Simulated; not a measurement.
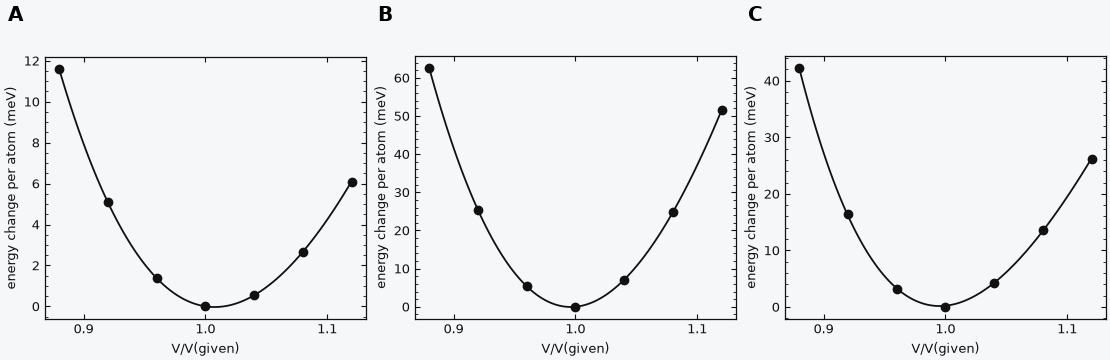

Each panel shows the energy change per atom against V/V(given) for one of these solids: Cs, Pm-3m (No. 221), 140.6 Å³/atom; In, Fd-3m (No. 227), 39.8 Å³/atom; Y, Im-3m (No. 229), 34.1 Å³/atom.

Calculation: plane-wave DFT, scalar-relativistic PAW made under PBE with cores redone for the functional, no dispersion; the given relaxed cell is scaled uniformly, energy at zero smearing counts from the unscaled cell, pressure at the given Fermi-Dirac smearing is positive in compression. Level: revPBE, no spin polarisation.

### Which panel belongs to which solid?

A is Cs (energy change per atom from 0.00 meV to 11.59 meV, V0 141.7 Å³/atom, B0 1.32 GPa); B is Y (energy change per atom from 0.00 meV to 62.59 meV, V0 33.96 Å³/atom, B0 36.9 GPa); C is In (energy change per atom from 0.00 meV to 42.19 meV, V0 39.57 Å³/atom, B0 18.4 GPa).

Timing: 21 timed runs behind this (revPBE equation of state) took 0.99 to 2.2 s of wall time each (median 1.3 s), on 2 threads (processor not recorded). The program was a development build.
